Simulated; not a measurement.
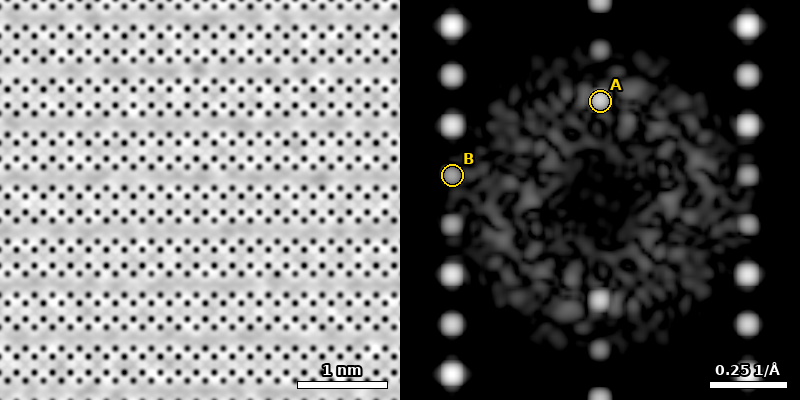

HRTEM-like image of a crystal. Simulated in the weak-phase-object approximation with neutral-atom potentials: 300 kV, Cs = 10 µm, defocus −53 Å (negative is underfocus), defocus spread 12 Å, aperture 1.62 1/Å. The speckle of an amorphous layer was added.

The right panel is the modulus of the image's Fourier transform on a logarithmic scale.

Which lattice spacings do the marked spots stand for, and what angle do A and B enclose?

A: 3.1 Å, B: 2.0 Å; A and B enclose about 80°.

The crystal is LaHg (Cmcm, No. 63) along [201]; the spots are (040) and (-1 1 2). Structure: the geometry given to an electronic-structure calculation, possibly off equilibrium; the starting structure was generated, so it need not be a known form of this composition.

Time and hardware: the PBEsol single point behind this (4 atoms in its input) took 56 s (wall time) on 4 threads (processor not recorded). The program was a development build.
